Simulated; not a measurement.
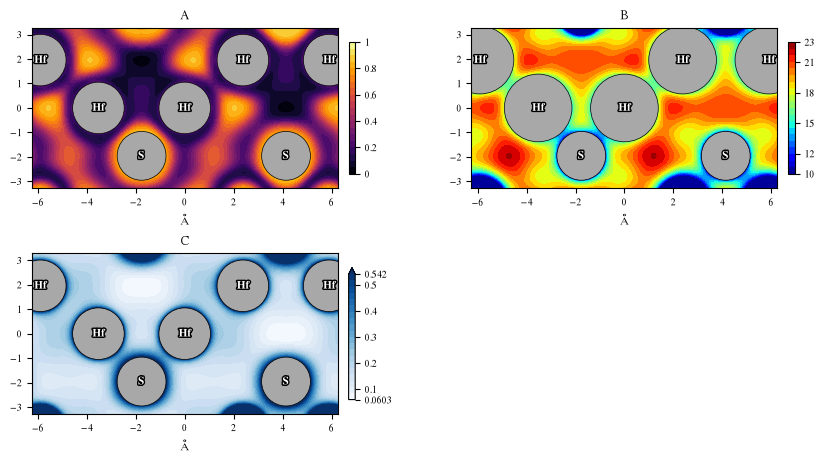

Hf2S: 3 fields on the (110) plane of the conventional cell, with unlabelled colour scales. Grey discs cover the atomic cores.

Space group P6₃/mmc; a generated structure, not necessarily the stable one.

Computed with DFT PBE, spin-orbit coupling, plane waves, PAW.

```
CELL_PARAMETERS angstrom
3.38783 0.00000 0.00000
-1.69392 2.93395 0.00000
0.00000 0.00000 11.80511
ATOMIC_POSITIONS crystal
Hf 0.33333 0.66667 0.39938
Hf 0.33333 0.66667 0.10062
Hf 0.66667 0.33333 0.89938
Hf 0.66667 0.33333 0.60062
S 0.00000 0.00000 0.25000
S 0.00000 0.00000 0.75000
```

Match the panels to the quantities (electron localisation function, electrostatic potential energy of an electron and valence pseudo-density).

Panel A: electron localisation function. Panel B: electrostatic potential energy of an electron (low next to the atoms, rising into the space between them). Panel C: valence pseudo-density. From the grid: Hf–S (2.63 Å): ρ at the midpoint is about 0.35 e/Å³; the ELF peaks at about 0.85 in the valence shell of S, 0.8 Å from its nucleus, and is about 0.30 at the midpoint (no shared electron pair shows on this line). Hf–Hf (3.08 Å): ρ at the midpoint is about 0.21 e/Å³; the ELF is about 0.25 at the midpoint; no localised pair shows between them.

Cost: the PBE single point with spin-orbit coupling behind this (6 atoms in its input) needed 13 min of wall time on one thread of Arm Neoverse V1, with a peak memory of 2.1 GiB. Launch command: `dft run input.yaml --threads 1 --pin off --max-ram 2560MiB --backend cpu --events-out ev --progress --plain --runs-dir out`. The host was shared, and the program was a development build.
